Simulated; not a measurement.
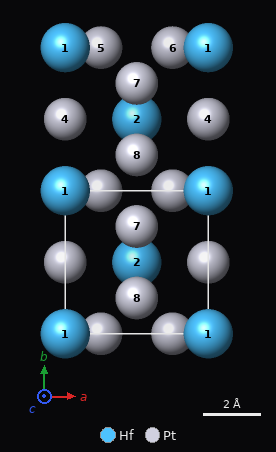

Starting structure of a crystal of HfPt3 (built on the A15_223 type) (coarse preliminary run). The picture is a spheres-only view of the cell of the calculation, repeated 1 × 2 × 1 with one cell outlined, seen along the c axis.

Case: A15 type (Pm-3n, No. 223).

The calculation used DFT PBE, scalar-relativistic, plane waves, PAW.

Input file:
```yaml
crystal:
  lattice:
    - [5.0745986942, 0.0, 0.0]
    - [0.0, 5.0745986942, 0.0]
    - [0.0, 0.0, 5.0745986942]
  atoms:
    - { symbol: Hf, position: [0.0, 0.0, 0.0] }
    - { symbol: Hf, position: [0.5, 0.5, 0.5] }
    - { symbol: Pt, position: [0.0, 0.5, 0.25] }
    - { symbol: Pt, position: [0.0, 0.5, 0.75] }
    - { symbol: Pt, position: [0.25, 0.0, 0.5] }
    - { symbol: Pt, position: [0.75, 0.0, 0.5] }
    - { symbol: Pt, position: [0.5, 0.75, 0.0] }
    - { symbol: Pt, position: [0.5, 0.25, 0.0] }
basis:
  ecutwfc: 420
kpoints:
  mp_grid: { grid: [4, 4, 4] }
hamiltonian:
  xc: pbe
scf:
  occupations: { method: gaussian, width: 0.1 }
  lower_state_search: "off"
output:
  forces: true
  stress: true
  eigenvalues: true
relax:
  adjacent_minimum: "off"
  f_tol: 0.04
  max_steps: 70
  cell: { stress_tol: 0.4 }
```

Command:
```bash
dft run input.yaml --threads 1 --pin off --max-ram 2560MiB --backend cpu --events-out ev --progress --plain --runs-dir out
```

> What does the optimiser find from here?

After 2 accepted moves (4 points after the start) the energy has fallen by 29.4 meV per atom. All forces vanish by symmetry, so only the cell relaxes. Pressure: 11.73 GPa at the start and −0.07 GPa at the end. The line search rejected the trial step at point 1 of the run, counted from 0. At 1 point the geometry stayed and the basis and grid were re-selected for the new cell (energy shift of 0.3 meV per atom at most each time). The atoms keep their places relative to the cell (all moves are under 0.005 Å). Cell: a = b = c 5.075 → 5.161 Å (+1.7 %). Volume +5.2 %. Some distances before and after: Hf1–Pt3 2.837 → 2.885 Å, Pt3–Pt4 2.537 → 2.580 Å. The space group stays Pm-3n (No. 223).

Step by step:

```
step  E − E(0), meV/atom  pressure, GPa  volume, Å³/atom                      note
   0                0.00          11.73           16.335                          
   1               58.31         -15.24           18.842                  rejected
   2              -28.00          -1.87           17.338                          
   3              -29.01          -0.05           17.182                          
   4              -29.35          -0.07           17.182  same geometry, new basis
```

Final geometry:

```
Hf Pt
1.0
     5.16089    0.00000    0.00000
     0.00000    5.16089    0.00000
     0.00000    0.00000    5.16089
Hf Pt
2 6
Direct
  0.00000 0.00000 0.00000
  0.50000 0.50000 0.50000
  0.00000 0.50000 0.25000
  0.00000 0.50000 0.75000
  0.25000 0.00000 0.50000
  0.75000 0.00000 0.50000
  0.50000 0.75000 0.00000
  0.50000 0.25000 0.00000
```

After the run, drawn alike:

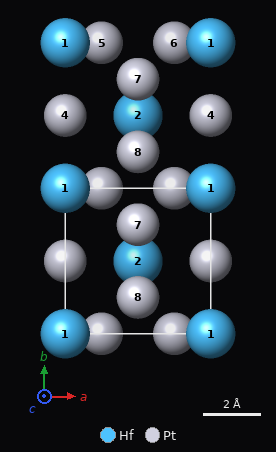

The PBE cell relaxation behind this (8 atoms in its input) took 52 s (wall time) on one thread of Arm Neoverse V1, with a peak memory of 0.46 GiB. The host was shared with other jobs. The program was a development build.
